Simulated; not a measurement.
## Cr: a changed input and its effect

System: Cr (Fd-3m, 2 atoms in the cell).
Method of the first run: DFT, RPBE, plane waves (420 eV) with PAW, scalar-relativistic, no spin polarisation.

Text and figures count atoms from 1; the logs count them from 0 in places.

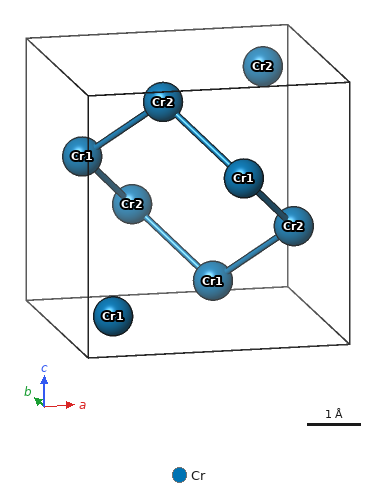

Fig. 1: The structure as given in the input (ball-and-stick view of the cell 4 times as large as that of the calculation, set on its symmetry axes, seen slightly off an axis; atoms are numbered from 1 in the order of the input). Near neighbours in the crystal (not all of them lie inside the picture): Cr has 4 Cr at 2.20 Å.

**Input file, the first run**
```yaml
crystal:
  lattice:
    - [0.0, 2.5423128782, 2.5423128782]
    - [2.5423128782, 0.0, 2.5423128782]
    - [2.5423128782, 2.5423128782, 0.0]
  atoms:
    - { symbol: Cr, position: [0.125, 0.125, 0.125] }
    - { symbol: Cr, position: [0.875, 0.875, 0.875] }
hamiltonian:
  xc: rpbe
  pseudopotentials:
    kind: paw
    paw:
      Cr: "pseudopotentials/Cr.paw"
basis:
  ecutwfc: 420
  fft_grid_basis: typed
kpoints:
  mp_grid: { grid: [12, 12, 12], shift: [0, 0, 0] }
magnetization:
  spin_polarized: false
scf:
  occupations: { method: fermi_dirac, width: 0.1 }
  lower_state_search: "off"
output:
  stress: true
  write_density: true
  write_potential: true
  elf: true
  volumetric_format: npy
```

Hardware: 2 threads of an Arm (aarch64) CPU, shared host.

**Output, shortened to warnings, some set-up lines, iterations and results (the first run)**
```
Basis set: ecut = 420 eV, 645 PW (Γ)
Symmetry: 48 space group operations
k-points: 72 of 1728
Initial density: superposition of atomic densities (neutral atoms: chi_scale 0, normalization atom), corrected by the library's trained network
[...]
SCF iter   1: F=—  HF=-6760.245213 eV  |F-HF|=—  |Δ(HF+E_count)|=         —  Δρ=7.84e-3  dr2=1.24e-2  ethr=1.77e-3  ⟨swp⟩=3.1  Hψ=4949  notcnv=0
SCF iter   2: F=—  HF=-6760.246385 eV  |F-HF|=—  |Δ(HF+E_count)|=   1.17e-3  Δρ=3.77e-3  dr2=2.67e-3  ethr=4.42e-5  ⟨swp⟩=1.6  Hψ=2082  notcnv=0
SCF iter   3: F=—  HF=-6760.247216 eV  |F-HF|=—  |Δ(HF+E_count)|=   8.30e-4  Δρ=1.24e-3  dr2=3.57e-4  ethr=9.52e-6  ⟨swp⟩=1.0  Hψ=1296  notcnv=0
SCF iter   4: F=—  HF=-6760.247304 eV  |F-HF|=—  |Δ(HF+E_count)|=   8.87e-5  Δρ=3.95e-4  dr2=7.67e-5  ethr=1.27e-6  ⟨swp⟩=2.6  Hψ=2174  notcnv=0
SCF iter   5: F=—  HF=-6760.247305 eV  |F-HF|=—  |Δ(HF+E_count)|=   4.55e-7  Δρ=7.09e-5  dr2=1.66e-6  ethr=2.74e-7  ⟨swp⟩=2.0  Hψ=1688  notcnv=0
SCF iter   6: F=—  HF=-6760.247306 eV  |F-HF|=—  |Δ(HF+E_count)|=   9.35e-7  Δρ=2.28e-5  dr2=1.10e-7  ethr=5.92e-9  ⟨swp⟩=2.0  Hψ=1742  notcnv=0
SCF iter   7: F=-6760.247306 eV  HF=-6760.247306 eV  |F-HF|=2.04e-9  |Δ(HF+E_count)|=   8.98e-8  Δρ=4.54e-6  dr2=4.13e-9  ethr=3.57e-10  ⟨swp⟩=6.1  Hψ=6389  notcnv=0
SCF 1 converged in 7 iterations: F = -6760.247306 eV  dr2 = 4.13e-9
SCF converged after 7 iterations
Free energy (F): -6760.247306 eV
Harris-Foulkes:  -6760.247306 eV  (|F-HF|=2.04e-9)
Internal energy: -6760.112541 eV  (E = F + TS)
E sigma→0 (E₀):  -6760.179923 eV
Entropy (-TS):   -0.134765 eV (-67.383 meV/atom)
Fermi energy:    12.377331 eV
--- Per-component energies (eV) ---
  E_band       = -461.752901
  E_kinetic    = 691.110493
  E_local      = -3413.571958  (includes V_loc(G=0)·N_el)
  E_nonlocal   = 167.367510
  E_hartree    = 1470.311833
  E_xc         = -276.867220
  E_vxc        = -352.361682  (∫ρ·V_xc dr)
  E_paw        = -2408.304790  (= ΣΔE_a)
  E_vpaw       = -494.925106  (= ΣTr[D̂ρ^β])
  E_aug_tail   = 0.000862  (compensation charges beyond the density's cutoff)
  E_ewald      = -2990.057719
  E_core_change = -0.101553  (= ΣΔE_core)
  E_smearing   = -0.134765  (= −TS)
  E_closure    = 0.000000  (closes the sum)
  Σ components = -6760.247306   (vs F -6760.247306, Δ=0.00e0)
--- Stress (GPa, compression-positive) ---
        4.152882       0.000000       0.000000
        0.000000       4.152882      -0.000000
       -0.000000       0.000000       4.152882
  P = ⅓ Tr σ = 4.1529 GPa (41.529 kbar)
```

The input of the second run differs as follows (lines with − go, lines with + come):
```diff
-    - [0.0, 2.5423128782, 2.5423128782]
-    - [2.5423128782, 0.0, 2.5423128782]
-    - [2.5423128782, 2.5423128782, 0.0]
+    - [0.0, 2.4696352221, 2.4696352221]
+    - [2.4696352221, 0.0, 2.4696352221]
+    - [2.4696352221, 2.4696352221, 0.0]
```

How does the second run compare with the first run?

With the same functional and potentials, the second run lies 80.0 meV per atom higher. The pressure goes from 4.15 to 15.32 GPa. The volume per atom goes from 16.43 to 15.06 Å³. The cell is scaled evenly with the atoms at fixed fractional positions, so −ΔP/Δ ln V estimates the bulk modulus midway between the two volumes: about 130 GPa. The number of SCF iterations is the same. The plane waves at Γ go from 645 to 609.

**Output, shortened to warnings, some set-up lines, iterations and results (the second run)**
```
Basis set: ecut = 420 eV, 609 PW (Γ)
Symmetry: 48 space group operations
k-points: 72 of 1728
Initial density: superposition of atomic densities (neutral atoms: chi_scale 0, normalization atom), corrected by the library's trained network
[...]
SCF iter   1: F=—  HF=-6760.086130 eV  |F-HF|=—  |Δ(HF+E_count)|=         —  Δρ=9.33e-3  dr2=1.75e-2  ethr=1.77e-3  ⟨swp⟩=3.1  Hψ=4954  notcnv=0
SCF iter   2: F=—  HF=-6760.086570 eV  |F-HF|=—  |Δ(HF+E_count)|=   4.40e-4  Δρ=4.50e-3  dr2=3.57e-3  ethr=6.25e-5  ⟨swp⟩=1.0  Hψ=1872  notcnv=0
SCF iter   3: F=—  HF=-6760.087166 eV  |F-HF|=—  |Δ(HF+E_count)|=   5.97e-4  Δρ=1.18e-3  dr2=2.55e-4  ethr=1.27e-5  ⟨swp⟩=1.9  Hψ=1424  notcnv=0
SCF iter   4: F=—  HF=-6760.087242 eV  |F-HF|=—  |Δ(HF+E_count)|=   7.57e-5  Δρ=3.46e-4  dr2=3.58e-5  ethr=9.10e-7  ⟨swp⟩=2.5  Hψ=2208  notcnv=0
SCF iter   5: F=—  HF=-6760.087252 eV  |F-HF|=—  |Δ(HF+E_count)|=   9.62e-6  Δρ=7.86e-5  dr2=2.37e-6  ethr=1.28e-7  ⟨swp⟩=2.1  Hψ=1616  notcnv=0
SCF iter   6: F=—  HF=-6760.087253 eV  |F-HF|=—  |Δ(HF+E_count)|=   7.58e-7  Δρ=1.97e-5  dr2=1.19e-7  ethr=8.46e-9  ⟨swp⟩=2.0  Hψ=1676  notcnv=0
SCF iter   7: F=-6760.087253 eV  HF=-6760.087253 eV  |F-HF|=4.91e-11  |Δ(HF+E_count)|=   4.25e-8  Δρ=4.15e-6  dr2=4.21e-9  ethr=3.57e-10  ⟨swp⟩=6.1  Hψ=6357  notcnv=0
SCF 1 converged in 7 iterations: F = -6760.087253 eV  dr2 = 4.21e-9
SCF converged after 7 iterations
Free energy (F): -6760.087253 eV
Harris-Foulkes:  -6760.087253 eV  (|F-HF|=4.91e-11)
Internal energy: -6759.966879 eV  (E = F + TS)
E sigma→0 (E₀):  -6760.027066 eV
Entropy (-TS):   -0.120373 eV (-60.187 meV/atom)
Fermi energy:    13.877978 eV
--- Per-component energies (eV) ---
  E_band       = -421.969189
  E_kinetic    = 695.402252
  E_local      = -3282.337345  (includes V_loc(G=0)·N_el)
  E_nonlocal   = 169.575905
  E_hartree    = 1423.956652
  E_xc         = -278.054687
  E_vxc        = -354.047265  (∫ρ·V_xc dr)
  E_paw        = -2410.358192  (= ΣΔE_a)
  E_vpaw       = -498.480700  (= ΣTr[D̂ρ^β])
  E_aug_tail   = 0.000716  (compensation charges beyond the density's cutoff)
  E_ewald      = -3078.050628
  E_core_change = -0.101553  (= ΣΔE_core)
  E_smearing   = -0.120373  (= −TS)
  E_closure    = -0.000000  (closes the sum)
  Σ components = -6760.087253   (vs F -6760.087253, Δ=0.00e0)
--- Stress (GPa, compression-positive) ---
       15.316388       0.000000      -0.000000
        0.000000      15.316388       0.000000
        0.000000       0.000000      15.316388
  P = ⅓ Tr σ = 15.3164 GPa (153.164 kbar)
```

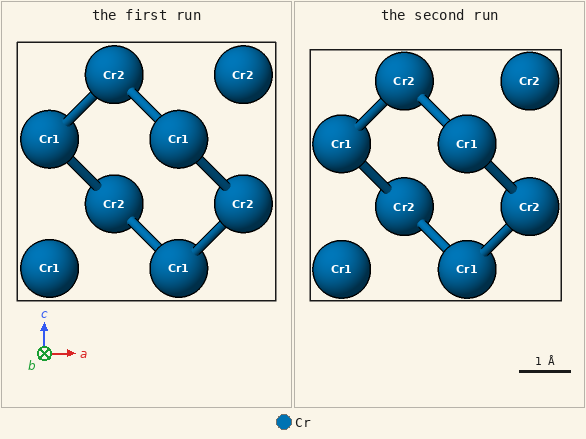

Fig. 2: The two input geometries at one scale (ball-and-stick view of the cell 4 times as large as that of the calculation, set on its symmetry axes, along the b axis). No atom moves by more than 0.005 Å relative to the cell. The drawn cell changes as follows: a = b = c 5.085 → 4.939 Å (−2.9 %); the volume changes by −8.3 %. Among the contacts that change: Cr1–Cr2 2.202 → 2.139 Å.

**The two runs side by side**

```csv
quantity,the first run,the second run
outcome,converged,converged
free energy per atom (eV),−3380.1237,−3380.0436
"energy per atom, smearing taken to zero (eV)",−3380.0900,−3380.0135
pressure (GPa),4.15,15.32
volume per atom (Å³),16.43,15.06
SCF iterations,7,7
irreducible k-points,72,72
plane waves at Γ,645,609
wall time (shared host),1.3 s,1.2 s
```

For both runs: The run has no spin polarisation, so a magnetic state may lie lower. For the second run: The cell is under a pressure of 15.3 GPa at this level, so it is not at its volume of zero pressure.
